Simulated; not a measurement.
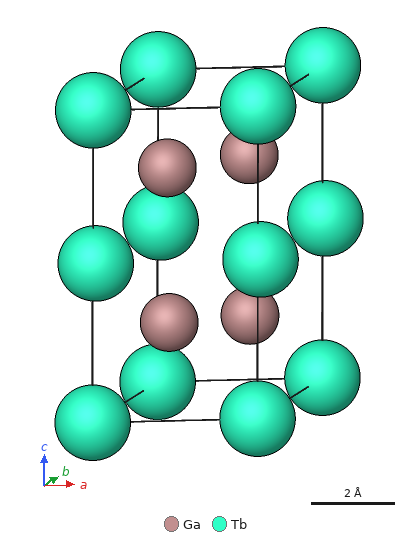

The figure gives a spheres-only picture of the atoms, viewed slightly off an axis. The parallelepiped is the unit cell. Cell: a = 4.034 Å, b = 4.183 Å, c = 7.866 Å, α = 89.76°, β = 89.98°, γ = 62.01°.

Formula: TbGa₂. Space group: P1, with no symmetry beyond the lattice. It is a distorted form of a primitive hexagonal structure, space group P6/mmm (No. 191) within 0.45 Å: AlB₂ type. The cell comprises 2 formula units: 2 Tb, 4 Ga. Tb is linked to twelve Ga at about 2.9 to 3.2 Å. Not all metal-metal contacts are counted.

About the cell: it is a known structure type with the cell strained and the atoms shaken on purpose, and it is unrelaxed. The program was used for an electronic-structure calculation on it.

At this level of theory the cell isn't at rest (compressed, at 8 GPa), so its distances can differ from those at equilibrium, the more so the softer the solid.

The run behind this (6 atoms in its input) took 2.8 min of wall time on one thread (processor not recorded). The program was a development build.
